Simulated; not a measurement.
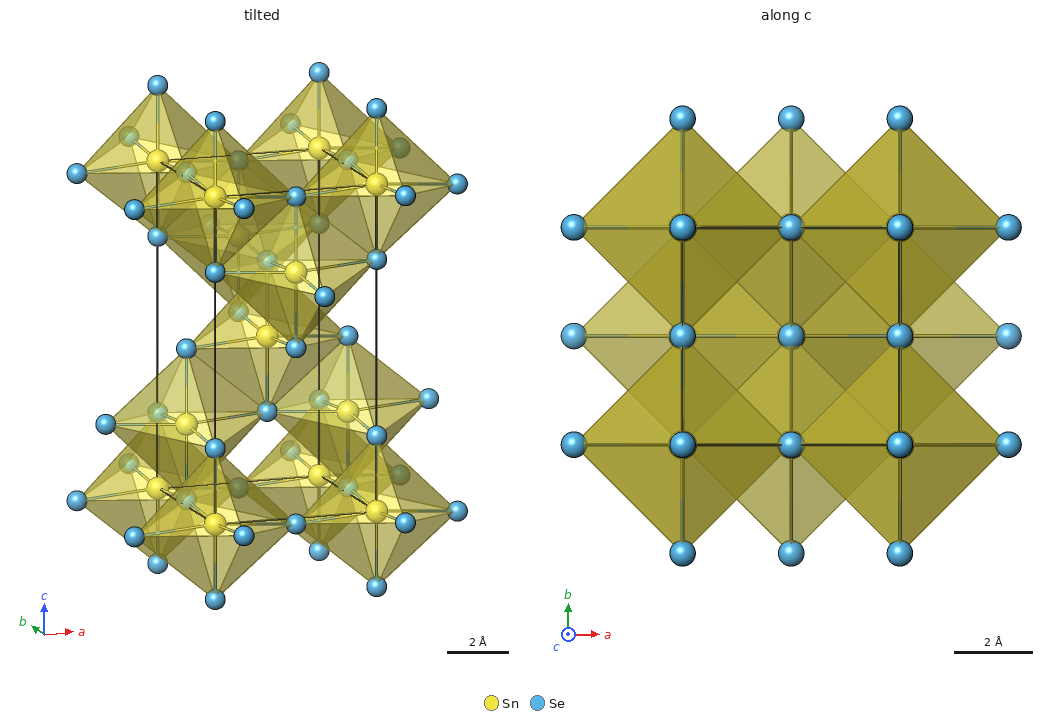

A polyhedral rendering, viewed slightly off an axis and along the c axis. The outline marks the conventional unit cell. Some neighbours outside the box are added.

SnSe2, space group I4_1/amd (No. 141), a = 5.629 Å, b = 5.629 Å, c = 11.023 Å, α = 90.00°, β = 90.00°, γ = 90.00°. It goes back to a structure type filled with these elements by a generator (whether the compound takes this form wasn't checked). Earlier steps of the study may have refined or changed the cell and positions. The program was used for an electronic-structure calculation on it.

This one geometry was computed with an electronic-structure code (DFT, plane waves, PAW) at six levels of theory: PBE with spin-orbit coupling, r2SCAN, PBE, PBE0, LDA and HSE06. It was relaxed beforehand with r2SCAN.

Q: Which level gives the highest pressure at this volume, and what does that say about its equilibrium volume?

A: Highest: PBE with spin-orbit coupling (2.0 GPa) and PBE (1.9 GPa), which points to the largest equilibrium volume. Lowest, with the smallest volume: LDA (-2.0 GPa). Levels within 0.5 GPa of each other can't be told apart.

Q: How does the band gap change with the level of theory?

A: LDA: a gap of 0.16 eV, indirect; PBE with spin-orbit coupling: a gap of 0.25 eV, indirect; PBE: a gap of 0.30 eV, indirect; r2SCAN: a gap of 0.48 eV, indirect; HSE06: a gap of 1.01 eV, indirect; PBE0: a gap of 1.67 eV, indirect.

Q: Collect the results in a table.

A:
| level | cutoff (eV) | k-mesh of the run's cell | gap (eV) | pressure (GPa) |
| --- | --- | --- | --- | --- |
| PBE with spin-orbit coupling | 420 | 6×6×6 | 0.25 | 2.0 |
| r2SCAN | 500 | 6×6×6 | 0.48 | 0.0 |
| PBE | 420 | 6×6×6 | 0.30 | 1.9 |
| PBE0 | 420 | 4×4×4 | 1.67 | -0.5 |
| LDA | 420 | 6×6×6 | 0.16 | -2.0 |
| HSE06 | 420 | 4×4×4 | 1.01 | -0.4 |

Gaps are taken on the k-mesh, the band path or extra points of each run.

Cost: 6 timed runs behind this (inputs of 6 atoms) took 6.8 to 68 s of wall time each (median 13 s), on 2 threads of AMD EPYC 7R13 (Zen 3), plus one NVIDIA H100 GPU for 3 of the runs. Of these: LDA single point, 6.8 s on 2 threads; PBE band structure, 11 s on 2 threads; r2SCAN single point, 15 s on 2 threads; PBE0 single point, 62 s on one NVIDIA H100 GPU, with 2 threads; HSE06 single point, 68 s on one NVIDIA H100 GPU, with 2 threads. The times give a sense of scale, and aren't a controlled comparison. The hosts were shared, so the times are rough. The program was a development build.
